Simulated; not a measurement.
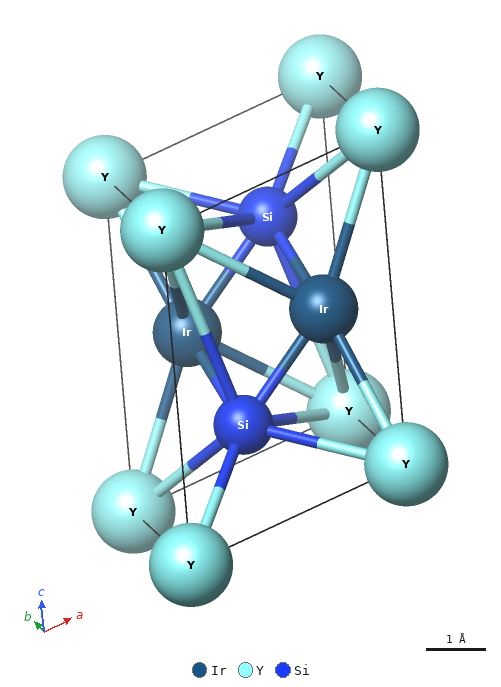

View slightly off an axis, drawn as a ball-and-stick model. Lines trace the edges of the simulation cell.

Theory: DFT, PAW plane waves, r2SCAN. Numerical settings: plane waves up to 500 eV, 7×7×7 k-mesh, Fermi-Dirac smearing of 0.036 eV, no spin polarisation.

### List the Bader charges.

Y +1.79 e; Si +0.76 e; Ir -1.66 e.

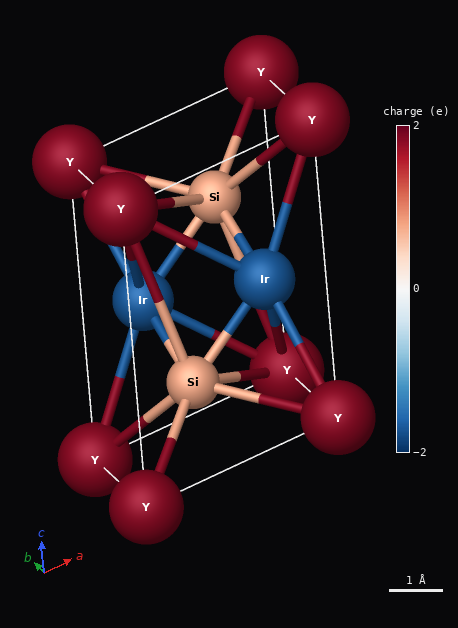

The atoms coloured by those charges.

The model was built from a generated cell, made by putting these elements into a known structure type (the compound may or may not exist in this form). The final geometry of a relaxation with DFT, PAW plane waves, r2SCAN is shown.

Run time: the run behind this (5 atoms in its input) took 42 s of wall time on 2 threads of Intel Xeon 6975P-C (Granite Rapids). The host was shared, so the time is rough. The program was a development build.
